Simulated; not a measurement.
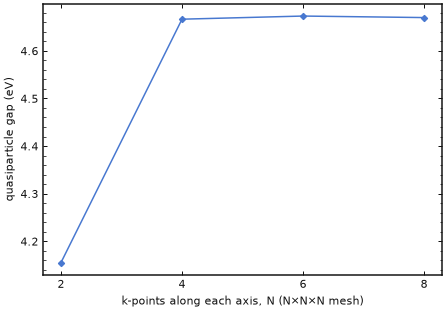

Convergence test: the k-point mesh is varied and all else is held.
The run: ZrO$_{2}$ (Fm-3m, 3 atoms in the cell), by the program, G0W0@PBE, plasmon-pole screening, soft PAW set, first generation; cutoff 420 eV, response cutoff 113 eV, 152 empty bands.

### What is enough for the quasiparticle gap to 0.05 eV?

The quasiparticle gap is within 0.05 eV of the densest setting's value from 4×4×4 on. It is 4.16 eV at 2×2×2 and 4.67 eV at 8×8×8. The potentials or cutoffs used are known to leave an error of their own, so the limit of this scan isn't the converged value for the crystal.
